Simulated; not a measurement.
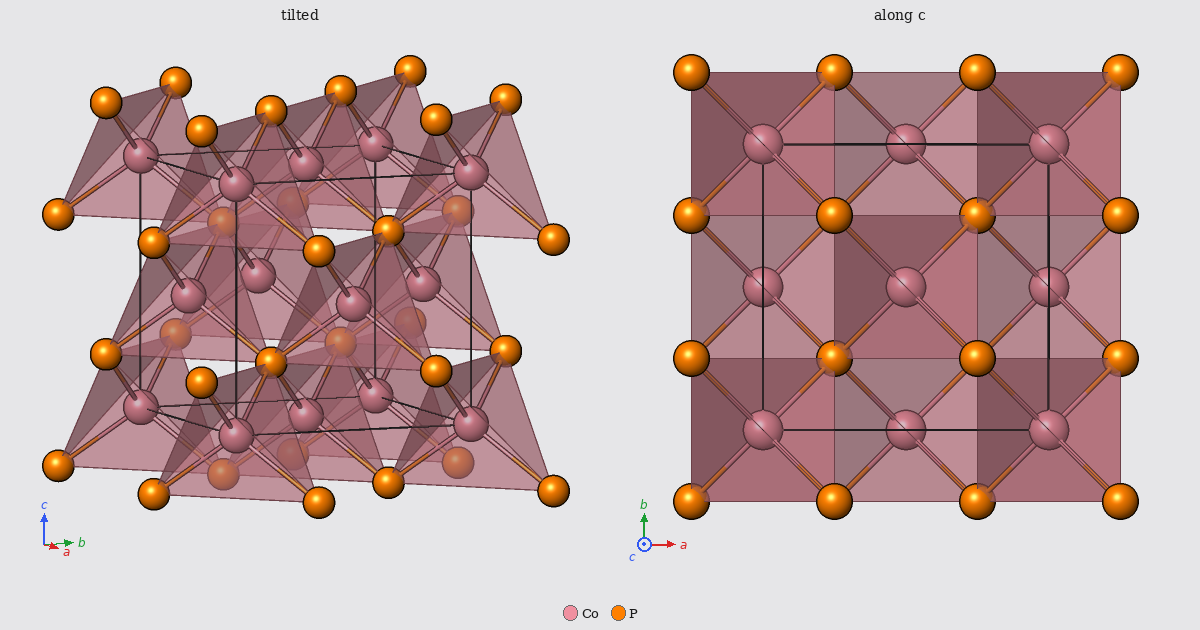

A polyhedral rendering, viewed slightly off an axis and along the c axis. The parallelepiped is the conventional unit cell. Some neighbours outside the box are added.

CoP, zinc blende (sphalerite type), space group F-43m (No. 216), a = 4.969 Å, b = 4.969 Å, c = 4.969 Å, α = 90.00°, β = 90.00°, γ = 90.00°. The structure comes from a structure type filled with these elements by a generator (whether the compound takes this form wasn't checked). Earlier steps of the study, as a rule a relaxation of our own, may have changed the cell and positions, so they can lie some per cent off the listed ones. It was the input of a calculation with the program.

This one geometry was computed with an electronic-structure code (DFT, plane waves, PAW) at five levels of theory: r2SCAN, PBE, LDA, PBEsol and PBE with spin-orbit coupling.

Which level gives the highest pressure at this volume, and what does that say about its equilibrium volume?

Highest: PBE (0.0 GPa) and PBE with spin-orbit coupling (0.0 GPa), which points to the largest equilibrium volume. Lowest, with the smallest volume: LDA (-8.8 GPa). Levels within 0.5 GPa of each other can't be told apart.

How does the band gap change with the level of theory?

All levels give a metal.

Collect the results in a table.

| level | cutoff (eV) | k-mesh of the run's cell | gap (eV) | pressure (GPa) | absolute moment (μB/atom) |
| --- | --- | --- | --- | --- | --- |
| r2SCAN | 500 | 12×12×12 | metal | -2.8 | 0.12 |
| PBE | 420 | 12×12×12 | metal | 0.0 | 0.00 |
| LDA | 420 | 12×12×12 | metal | -8.8 | 0.00 |
| PBEsol | 420 | 12×12×12 | metal | -5.2 | 0.00 |
| PBE with spin-orbit coupling | 420 | 12×12×12 | metal | 0.0 | 0.00 |

Gaps are taken on the k-mesh, the band path or extra points of each run.

Wall-clock times with 2 atoms in the input: LDA single point, 3.7 s; PBEsol single point, 3.8 s; PBE single point, 5 s; r2SCAN single point, 24 s; PBE single point with spin-orbit coupling, 72 s. They ran on 2 threads of Arm Neoverse V2. Launch command: `dft run input.yaml --threads 2 --pin off --max-ram 2662MiB --backend cpu --events-out ev --progress --plain --runs-dir out`. This isn't a like-for-like benchmark. The hosts were shared with other jobs. The program was a development build.
